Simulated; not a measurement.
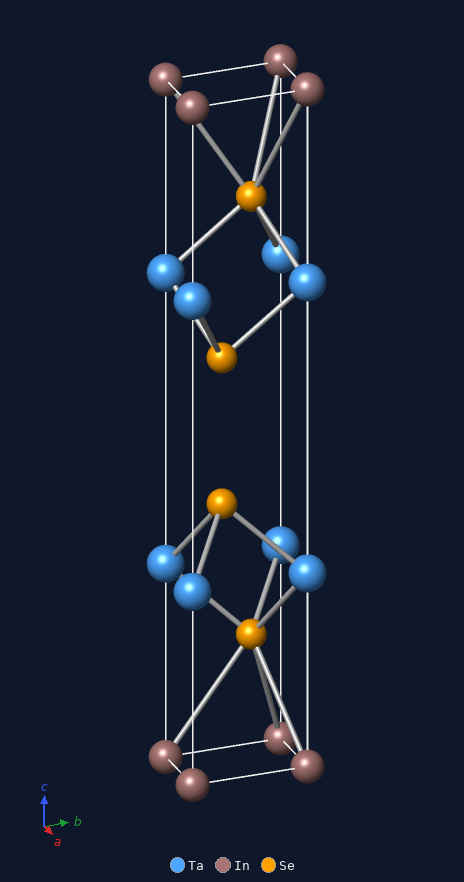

Ball-and-stick drawing of the structure, looking slightly off an axis. The frame is the conventional unit cell; atoms at its boundary are shown with their periodic copies. Cell: a = 3.42 Å, b = 3.42 Å, c = 15.66 Å, α = 90.00°, β = 90.00°, γ = 120.00°.

The model was built from a structure type filled with these elements by a generator (whether the compound takes this form wasn't checked). Earlier steps of the study, as a rule a relaxation of our own, may have changed the cell and positions, so they can lie some per cent off the listed ones. A calculation with the program used it as input.

Characterise what is shown.

Composition: Ta2InSe4. It is primitive hexagonal, space group P-6m2 (No. 187). With Z = 1, the cell contains 2 Ta, 1 In, 4 Se. Neighbours within bonding distance: Ta 6, In 6 and Se 3 to 6 (mean 4.5). Not all metal-metal contacts are counted.

Electronic-structure method: DFT PBE+D3(BJ), scalar-relativistic, plane waves, PAW. Parameters: a kinetic-energy cutoff of 420 eV, 12×12×4 k-mesh, Gaussian smearing of 0.1 eV, no spin polarisation.

Predict the gap.

A metal: bands cross the Fermi level.

How are the electrons shared out in a Bader analysis?

Ta +1.52 e; In +0.31 e; Se -0.90 to -0.78 e.

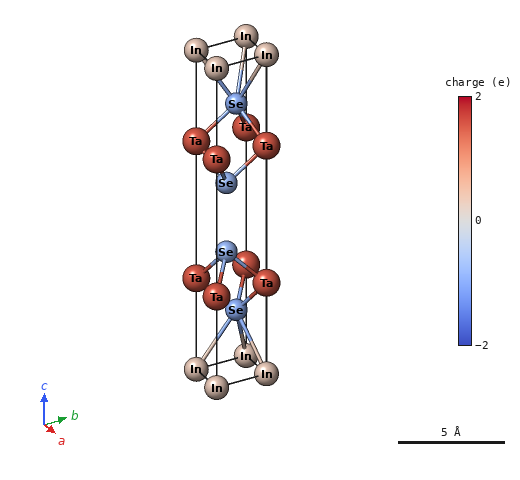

The atoms coloured by those charges. The run's cell of 7 atoms is drawn.

Are forces and stress small enough to call this relaxed?

Yes. The largest force is 0.01 eV/Å. The pressure is 0.0 GPa, close to zero.

Cost: the PBE+D3(BJ) single point behind this (7 atoms in its input) took 7.2 min of wall time on one thread of Intel Xeon at 2.5 GHz (Skylake/Cascade Lake), with a peak memory of 1.1 GiB. The command was `dft run input.yaml --threads 1 --pin off --max-ram 2560MiB --backend cpu --events-out ev --progress --plain --runs-dir out`. The host was shared with other jobs. The program was a development build.
